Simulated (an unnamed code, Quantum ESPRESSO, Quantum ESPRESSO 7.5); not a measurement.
# Thickness dependence of honeycomb AlN

Wanted: polarisability and band edges of honeycomb AlN, layer by layer.

Main program and level: Quantum ESPRESSO 7.5; plane-wave DFT, PBE, PseudoDojo norm-conserving pseudopotentials (geometry by the unnamed code with PAW datasets; geometry under PBE and PBE-D3(BJ)).

### 1. The structure

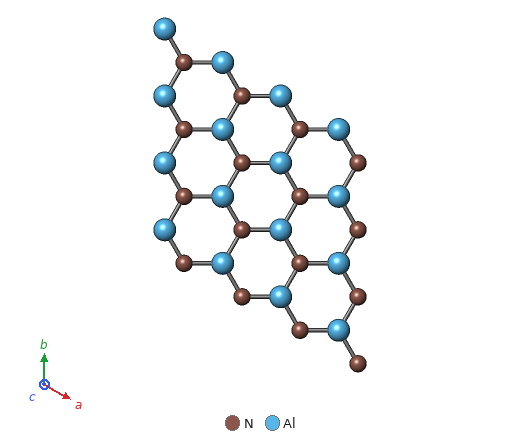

The starting structure, seen from above (nitrogen brown, aluminium blue). 4×4×1 cells are drawn.

The cell holds 2 atoms: 1 N and 1 Al. Its edges and angles: a = 3.130 Å, b = 3.130 Å, c = 17.000 Å, α = 90.0°, β = 90.0°, γ = 120.0°. It derives from AlN. Vacuum lies along c.

Coordinates:

```
N Al
1.0
     3.13000    0.00000    0.00000
    -1.56500    2.71066    0.00000
     0.00000    0.00000   17.00000
N Al
1 1
Direct
  0.66667 0.33333 0.50000
  0.33333 0.66667 0.50000
```

This sheet is a model structure: its symmetry is held, and its stability is not tested here.

### 2. Geometry from the unnamed code, 1 layer

A relaxation in the unnamed code fixes the structure of this slab for the runs on it.

File input.yaml:

```yaml
crystal:
  lattice:
    - [3.13, 0.0, 0.0]
    - [-1.565, 2.7106595138, 0.0]
    - [0.0, 0.0, 17.0]
  atoms:
    - { symbol: "N", position: [0.6666666667, 0.3333333333, 0.5] }
    - { symbol: Al, position: [0.3333333333, 0.6666666667, 0.5] }
kpoints:
  mp_grid: { grid: [12, 12, 1] }
hamiltonian:
  xc: pbe
scf:
  occupations: { method: fermi_dirac, width: 0.05 }
  convergence: { dr2_threshold: 1.0e-08 }
efield:
  axis: 3
  dipole_correction: true
  ramp_position: 0.97
  ramp_width: 0.04
relax:
  f_tol: 0.01
  cell: { fix: [c, alpha, beta] }
output:
  write_potential: true
  write_density: true
  volumetric_format: npy
```

Command:

```
$ dft run input.yaml --threads 4 --pin off --max-ram 8192MiB --backend cpu --events-out ev --progress --plain --runs-dir out
```

Numbers of over 12 decimals in the logs are rounded to 6 here.

The log of the run:

```text
Warning: relax.cell: scf.convergence.dr2_threshold = 1e-8 eV is looser than the 2e-10 eV advised for a relaxation that steers and ends on the stress (1e-10 eV for each atom of the cell: 2). What an SCF threshold leaves in a stress goes as its square root, and in the free energy as the threshold itself, and one threshold admits the most on a small cell: [figures from the program's tests cut] Set scf.convergence.dr2_threshold to 2e-10 eV or tighter. The threshold is an SCF's pass mark: one that does not reach it within its budget of iterations ends unconverged, or closes short of it on a stop that the run arms, and scf.convergence.dr2_threshold's page says what that costs each kind of run
Engine: dft, aarch64-unknown-linux-gnu
Pseudopotentials: kind: paw
Pseudopotential: N, paw, valence charge 5, recommended cutoff 420 eV (normal), N.paw
Pseudopotential: Al, paw, valence charge 3, recommended cutoff 420 eV (normal), Al.paw
Functional definition: PBE
  parameter kappa = 0.804
  parameter beta = 0.066725
  exchange = pbe_x(kappa = kappa, mu = beta*pi^2/3)
  correlation = pbe_c(beta = beta)
Crystal: 2 atoms, lattice volume = 144.234 Å³
Basis set: ecut = 420 eV, 2817 PW (Γ), exchange–correlation on 48×48×240 points (8 copies of the dense FFT grid, shifted against one another)
Bands: 8, of which v1, the nominal top of the filled ones, is band 4 counted from 1 (3 counted from 0)
Symmetry: 6 space group operations
k-points: 19 of 144 (time reversal used)
Non-local potential: N, projectors of the file, l = 0: 2, l = 1: 2, l = 2: 1
Non-local potential: Al, projectors of the file, l = 0: 2, l = 1: 2, l = 2: 1
PAW form: soft (Blöchl's): semilocal exchange-correlation on the pseudo side does not see the compensation charge
PAW one-centre angular grid: N, 110 points (default); XC on 64 Gauss nodes
PAW one-centre angular grid: Al, 110 points (default); XC on 64 Gauss nodes
Initial density: superposition of atomic densities (neutral atoms: chi_scale 0, normalization atom), corrected by the library's trained network
Initial wavefunctions: pseudopotential atomic-orbital guess
Functional: x = pbe(κ = 0.804, μ = 0.219515), c = pbe(β = 0.066725)
SCF iter   1: F=—  HF=-923.230188 eV  |F-HF|=—  |Δ(HF+E_count)|=         —  Δρ=9.14e-4  dr2=9.53e-4  ethr=1.77e-3  p=0.000 e·Å  D=1.63e-4 V/Å  ΔV_dip=-0.00 eV  dr2_dipole=3.11e-8  V_vac-E_F(+/−)=3.71/3.71 eV  ⟨swp⟩=6.6  Hψ=1358  notcnv=0
efield: sawtooth ramp at fractional position 0.9700 (set: `efield.ramp_position`, or a place that a band, a saddle search or an elastic batch's reference lends), width 0.0400; the density the first Hamiltonian is built on has a dipole p = 0.000 e·Å; the dipole correction subtracts the counter field D = 1.63e-4 V/Å, which shifts the + side's vacuum level by -0.00 eV against the − side's; the planar-averaged density in the ramp window peaks in size at 1.8e-5 e/Å³
preconditioner: auto → none  [insulator: Δε(μ)=2.924 eV  Ē_g=11.426 eV  σ=0.050 eV  W_gap=1.00  n_scr=8 (ndim 8)  ℏωp=8.7 eV  f_vac=0.713  D(μ)=0.00/eV (n_scr^D=0)  ε∞_Penn≈1.6]
SCF iter   2: F=—  HF=-923.232359 eV  |F-HF|=—  |Δ(HF+E_count)|=   2.17e-3  Δρ=4.45e-4  dr2=2.25e-4  ethr=1.19e-5  p=0.000 e·Å  D=2.31e-5 V/Å  ΔV_dip=-0.00 eV  dr2_dipole=1.77e-9  V_vac-E_F(+/−)=3.77/3.77 eV  ⟨swp⟩=2.6  Hψ=462  notcnv=0
SCF iter   3: F=—  HF=-923.233474 eV  |F-HF|=—  |Δ(HF+E_count)|=   1.12e-3  Δρ=3.00e-4  dr2=1.54e-4  ethr=2.82e-6  p=0.000 e·Å  D=1.19e-4 V/Å  ΔV_dip=-0.00 eV  dr2_dipole=5.67e-8  V_vac-E_F(+/−)=3.81/3.81 eV  ⟨swp⟩=2.6  Hψ=323  notcnv=0
SCF iter   4: F=—  HF=-923.233523 eV  |F-HF|=—  |Δ(HF+E_count)|=   4.83e-5  Δρ=2.86e-5  dr2=1.20e-6  ethr=1.92e-6  p=-0.000 e·Å  D=-7.81e-6 V/Å  ΔV_dip=0.00 eV  dr2_dipole=4.62e-10  V_vac-E_F(+/−)=3.83/3.83 eV  ⟨swp⟩=2.2  Hψ=280  notcnv=0
SCF iter   5: F=—  HF=-923.233428 eV  |F-HF|=—  |Δ(HF+E_count)|=   9.42e-5  Δρ=1.03e-5  dr2=1.47e-7  ethr=1.51e-8  p=0.000 e·Å  D=8.05e-6 V/Å  ΔV_dip=-0.00 eV  dr2_dipole=2.65e-10  V_vac-E_F(+/−)=3.83/3.83 eV  ⟨swp⟩=2.5  Hψ=298  notcnv=0
SCF iter   6: F=—  HF=-923.233429 eV  |F-HF|=—  |Δ(HF+E_count)|=   2.57e-7  Δρ=1.98e-6  dr2=2.42e-8  ethr=1.83e-9  p=-0.000 e·Å  D=-2.90e-5 V/Å  ΔV_dip=0.00 eV  dr2_dipole=3.88e-9  V_vac-E_F(+/−)=3.84/3.84 eV  ⟨swp⟩=2.7  Hψ=231  notcnv=0
SCF iter   7: F=-923.233429 eV  HF=-923.233429 eV  |F-HF|=8.26e-9  |Δ(HF+E_count)|=   6.53e-9  Δρ=1.03e-6  dr2=2.60e-9  ethr=1.25e-10  p=0.000 e·Å  D=2.67e-6 V/Å  ΔV_dip=-0.00 eV  dr2_dipole=2.92e-11  V_vac-E_F(+/−)=3.84/3.84 eV  ⟨swp⟩=8.6  Hψ=756  notcnv=0
SCF 1 converged in 7 iterations: F = -923.233429 eV  dr2 = 2.60e-9
  greatest PAW one-centre occupation: 0.790 electrons in one spin orbital (limit 2), on the N atom at site 0 (counted from 0), in its partial waves of l = 0
relax step   1: F+E_penalty+E_count = -923.23342863 eV  Δ(F+E_penalty+E_count) = +0.000e0 eV  max|allowed force component| = 1.669e-5 eV/Å  Δτ_max = 0.0000 Å  P = -0.077 GPa  Ω = 144.234 Å³  fix = [c, alpha, beta]  reactions: c +0.000 GPa  (7 SCF iters, accepted)
Crystal: 2 atoms, lattice volume = 144.108 Å³
Initial density: handed on by an earlier stage of this run
Initial wavefunctions: those handed on with the density
iter 1 solved again at ethr=4.48e-7 eV; its pass at ethr=3.10e-3 eV (dr2=3.58e-5 eV) is discarded
SCF iter   1: F=—  HF=-923.233678 eV  |F-HF|=—  |Δ(HF+E_count)|=         —  Δρ=1.34e-4  dr2=3.57e-5  ethr=4.48e-7  p=0.000 e·Å  D=2.67e-6 V/Å  ΔV_dip=-0.00 eV  dr2_dipole=1.06e-10  V_vac-E_F(+/−)=3.84/3.84 eV  ⟨swp⟩=1.1  Hψ=1211  notcnv=0
efield: sawtooth ramp at fractional position 0.9700 (set: `efield.ramp_position`, or a place that a band, a saddle search or an elastic batch's reference lends), width 0.0400; the density the first Hamiltonian is built on has a dipole p = 0.000 e·Å; the dipole correction subtracts the counter field D = 2.67e-6 V/Å, which shifts the + side's vacuum level by -0.00 eV against the − side's; the planar-averaged density in the ramp window peaks in size at 8.3e-8 e/Å³
preconditioner: auto → none  [insulator: Δε(μ)=2.905 eV  Ē_g=11.495 eV  σ=0.050 eV  W_gap=1.00  n_scr=8 (ndim 8)  ℏωp=8.7 eV  f_vac=0.724  D(μ)=0.00/eV (n_scr^D=0)  ε∞_Penn≈1.6]
SCF iter   2: F=—  HF=-923.233569 eV  |F-HF|=—  |Δ(HF+E_count)|=   1.09e-4  Δρ=9.64e-5  dr2=1.16e-5  ethr=4.47e-7  p=-0.000 e·Å  D=-5.49e-6 V/Å  ΔV_dip=0.00 eV  dr2_dipole=5.43e-11  V_vac-E_F(+/−)=3.83/3.83 eV  ⟨swp⟩=2.0  Hψ=226  notcnv=0
[...]
efield: sawtooth ramp at fractional position 0.9700 (set: `efield.ramp_position`, or a place that a band, a saddle search or an elastic batch's reference lends), width 0.0400; the density the first Hamiltonian is built on has a dipole p = -0.000 e·Å; the dipole correction subtracts the counter field D = -3.35e-7 V/Å, which shifts the + side's vacuum level by +0.00 eV against the − side's; the planar-averaged density in the ramp window peaks in size at 8.9e-8 e/Å³
preconditioner: auto → none  [insulator: Δε(μ)=2.910 eV  Ē_g=11.500 eV  σ=0.050 eV  W_gap=1.00  n_scr=8 (ndim 8)  ℏωp=8.8 eV  f_vac=0.724  D(μ)=0.00/eV (n_scr^D=0)  ε∞_Penn≈1.6]
SCF iter   2: F=—  HF=-923.233660 eV  |F-HF|=—  |Δ(HF+E_count)|=   1.13e-4  Δρ=1.09e-4  dr2=1.50e-5  ethr=5.78e-7  p=0.000 e·Å  D=8.02e-6 V/Å  ΔV_dip=-0.00 eV  dr2_dipole=5.53e-11  V_vac-E_F(+/−)=3.83/3.83 eV  ⟨swp⟩=2.0  Hψ=226  notcnv=0
SCF iter   3: F=—  HF=-923.233656 eV  |F-HF|=—  |Δ(HF+E_count)|=   4.00e-6  Δρ=1.84e-5  dr2=3.21e-7  ethr=1.87e-7  p=0.000 e·Å  D=4.31e-6 V/Å  ΔV_dip=-0.00 eV  dr2_dipole=2.37e-13  V_vac-E_F(+/−)=3.83/3.83 eV  ⟨swp⟩=2.1  Hψ=215  notcnv=0
SCF iter   4: F=—  HF=-923.233645 eV  |F-HF|=—  |Δ(HF+E_count)|=   1.08e-5  Δρ=1.49e-6  dr2=1.92e-9  ethr=1.25e-10  p=0.000 e·Å  D=5.20e-6 V/Å  ΔV_dip=-0.00 eV  dr2_dipole=1.74e-12  V_vac-E_F(+/−)=3.83/3.83 eV  ⟨swp⟩=7.1  Hψ=888  notcnv=0
SCF iter   5: F=-923.233645 eV  HF=-923.233645 eV  |F-HF|=1.00e-10  |Δ(HF+E_count)|=  4.70e-10  Δρ=2.75e-7  dr2=1.43e-10  ethr=2.40e-11  p=0.000 e·Å  D=2.72e-6 V/Å  ΔV_dip=-0.00 eV  dr2_dipole=1.70e-11  V_vac-E_F(+/−)=3.83/3.83 eV  ⟨swp⟩=5.2  Hψ=750  notcnv=0
SCF 3 converged in 5 iterations: F = -923.233645 eV  dr2 = 1.43e-10
relax step   3: F+E_penalty+E_count = -923.23364533 eV  Δ(F+E_penalty+E_count) = -9.136e-5 eV  max|allowed force component| = 4.541e-5 eV/Å  Δτ_max = 0.0000 Å  P = +0.000 GPa  Ω = 143.964 Å³  energy of the carried Pulay correction = +1.190e-4 eV  fix = [c, alpha, beta]  reactions: c +0.001 GPa  (5 SCF iters, accepted)
Initial wavefunctions: pseudopotential atomic-orbital guess (no wavefunctions were taken with the density)
iter 1 solved again at ethr=2.73e-7 eV; its pass at ethr=3.10e-3 eV (dr2=2.18e-5 eV) is discarded
SCF iter   1: F=—  HF=-923.233624 eV  |F-HF|=—  |Δ(HF+E_count)|=         —  Δρ=4.88e-6  dr2=4.98e-9  ethr=2.73e-7  p=0.000 e·Å  D=2.72e-6 V/Å  ΔV_dip=-0.00 eV  dr2_dipole=1.66e-11  V_vac-E_F(+/−)=3.83/3.83 eV  ⟨swp⟩=3.5  Hψ=1908  notcnv=0
efield: sawtooth ramp at fractional position 0.9700 (set: `efield.ramp_position`, or a place that a band, a saddle search or an elastic batch's reference lends), width 0.0400; the density the first Hamiltonian is built on has a dipole p = 0.000 e·Å; the dipole correction subtracts the counter field D = 2.72e-6 V/Å, which shifts the + side's vacuum level by -0.00 eV against the − side's; the planar-averaged density in the ramp window peaks in size at 9.0e-8 e/Å³
eigensolver tolerance schedule: the retry pair's looser diagonalisation over-reported the residual by 4372.48 of it (diagonalisation noise at 0.62 of the residual, at the tolerance the schedule requests for it); recorded, not acted on — ethr = c·dr2/N_el stays at c = 1.0e-1
preconditioner: auto → none  [insulator: Δε(μ)=2.905 eV  Ē_g=11.492 eV  σ=0.050 eV  W_gap=1.00  n_scr=8 (ndim 8)  ℏωp=8.8 eV  f_vac=0.724  D(μ)=0.00/eV (n_scr^D=0)  ε∞_Penn≈1.6]
SCF iter   2: F=—  HF=-923.233510 eV  |F-HF|=—  |Δ(HF+E_count)|=   1.14e-4  Δρ=2.59e-6  dr2=1.16e-9  ethr=6.23e-11  p=0.000 e·Å  D=5.95e-6 V/Å  ΔV_dip=-0.00 eV  dr2_dipole=8.01e-12  V_vac-E_F(+/−)=3.83/3.83 eV  ⟨swp⟩=11.9  Hψ=1236  notcnv=0
SCF iter   3: F=-923.233510 eV  HF=-923.233510 eV  |F-HF|=3.09e-10  |Δ(HF+E_count)|=   5.76e-9  Δρ=6.91e-7  dr2=2.24e-10  ethr=1.45e-11  p=0.000 e·Å  D=2.09e-6 V/Å  ΔV_dip=-0.00 eV  dr2_dipole=2.98e-11  V_vac-E_F(+/−)=3.83/3.83 eV  ⟨swp⟩=5.2  Hψ=753  notcnv=0
SCF 4 converged in 3 iterations: F = -923.233510 eV  dr2 = 2.24e-10
relax step   4: F+E_penalty+E_count = -923.23350998 eV  Δ(F+E_penalty+E_count) = +1.354e-4 eV  max|allowed force component| = 4.161e-5 eV/Å  Δτ_max = 0.0000 Å  P = -0.001 GPa  Ω = 143.964 Å³  fix = [c, alpha, beta]  reactions: c +0.000 GPa  stress off target by 1.67e-3 GPa on what of the cell is left free  SCF on the basis re-selected at this cell (its energy is not comparable with the rows above)  (3 SCF iters)
basis re-selected at this cell: Δ(F+E_penalty+E_count) = +1.354e-4 eV, ΔP = -0.001 GPa vs the last step (what re-selecting the basis moved, of the pressure what is left beyond the Pulay correction that the steps carried, after the strain that the cell walked since its last selection, with what the two solves' SCF thresholds leave and, on support functions, any second-order correction that the steps lacked; it is no m [...]
WARN: The output density's exchange-correlation potential varies sharply where the density is thin. Do not read a vacuum level from v_tot or v_xc, or from such a field of the output density. On a cell that repeats whose density bears no net charge and no dipole along the vacuum's axis use v_es (v_loc + v_h of the components); under efield.dipole_correction with no amplitude use v_es + v_field, which holds any externa [...]
SCF converged after 3 iterations
Free energy (F): -923.233510 eV
Harris-Foulkes:  -923.233510 eV  (|F-HF|=3.09e-10)
Internal energy: -923.233510 eV  (E = F + TS)
E sigma→0 (E₀):  -923.233510 eV
Fermi energy:    -2.029388 eV
Dipole field:    D = 0.000011 V/Å  (p = 0.000009 e·Å, saw-weighted, corrected)
Work function:   Φ+ = 3.8315 eV   Φ− = 3.8317 eV
Levels:          The Fermi level and band energies are counted from a zero that moves with the ramp; work functions are not
--- Per-component energies (eV) ---
  E_band       = -65.887031
  E_kinetic    = 155.740022
  E_local      = -1795.161706  (includes V_loc(G=0)·N_el)
  E_nonlocal   = 55.978151
  E_hartree    = 823.139343
  E_xc         = -100.057412
  E_vxc        = -105.453182  (∫ρ·V_xc dr)
  E_paw        = -595.178966  (= ΣΔE_a)
  E_vpaw       = -23.269051  (= ΣTr[D̂ρ^β])
  E_aug_tail   = 0.000095  (compensation charges beyond the density's cutoff)
  E_efield     = 0.000000  (sawtooth field / dipole correction)
  E_vefield    = -0.000015  (∫n·V_field dr)
  E_ewald      = 532.306964
  E_smearing   = -0.000000  (= −TS)
  E_closure    = -0.000000  (closes the sum)
  Σ components = -923.233510   (vs F -923.233510, Δ=0.00e0)
--- Forces (eV/Å), atoms counted from 1 ---
  atom   1  N     -0.00000000     0.00000000     0.00003090
  atom   2  Al     0.00000000    -0.00000000    -0.00005233
  max |Σ_I F_I| component: 2.14e-5 eV/Å
--- Stress (GPa, compression-positive) ---
       -0.001669       0.000000      -0.000000
        0.000000      -0.001669       0.000000
       -0.000000       0.000000       0.000323
  P = ⅓ Tr σ = -0.0010 GPa (-0.010 kbar)
--- Band table (eV; the first three rows and the last of 19) ---
  k-point 0: bands = ["-17.1898", "-5.7670", "-4.2326", "-4.2326", "-0.6120", "1.3822", "1.8089", "2.9375"]
  k-point 1: bands = ["-17.1156", "-5.6720", "-4.6152", "-4.2881", "-0.3513", "1.4922", "1.9661", "3.1208"]
  k-point 2: bands = ["-16.9031", "-5.4954", "-5.3961", "-4.4347", "0.2458", "1.7963", "2.4178", "3.5138"]
  k-point 18: bands = ["-15.6196", "-7.3458", "-7.1150", "-3.5168", "2.5145", "4.5667", "4.7821", "5.6216"]
--- Relaxed structure (3 steps of the walk, 3 accepted, 1 SCFs on fresh bases) ---
  F+E_penalty+E_count = -923.23350998 eV   max|allowed force component| = 4.161e-5 eV/Å   (the final SCF, on the basis selected at the relaxed cell)
  cell:  # Å, volume = 143.9636 Å³
    - [3.127063, 0, 0]
    - [-1.563532, 2.708116, 0]
    - [0, 0, 17.0]
  atoms:
    - { symbol: N, position: [0.666667, 0.333333, 0.500000] }
    - { symbol: Al, position: [0.333333, 0.666667, 0.500000] }
```

Run time: 2.5 s. Hardware: 4 threads of Arm Neoverse V1, shared host; peak memory 0.4 GiB.

Little changed from the start: no atom moved by 0.005 Å and no cell edge by 0.1 %.

Read from the output:

| Quantity | Value |
| --- | --- |
| free energy | -923.2335 eV |
| Fermi energy | -2.029 eV |
| gap by band count | 2.905 eV |
| symmetry operations | 6 |
| dipole along the normal | 8.56e-6 e·Å |
| vacuum level at the upper face over a Fermi level inside the gap | 3.832 eV |
| vacuum level at the lower face over a Fermi level inside the gap | 3.832 eV |

(Part 1 of 7 ends here.)

[Logs are printed without paths, hosts, clocks, repeated set-up lines and the standing remarks that a program may print on its own settings, such as how far it seeks lower states.]

[Hosts, paths, dates, database ids (printed as entryN), source tags and the programs' standing remarks are cut or masked in the printed files.]

[Maps of the electrostatic potential energy from the unnamed code leave out the sawtooth potential of an applied field or a dipole correction, so their vacuum need not be flat; planar profiles and work functions include it.]
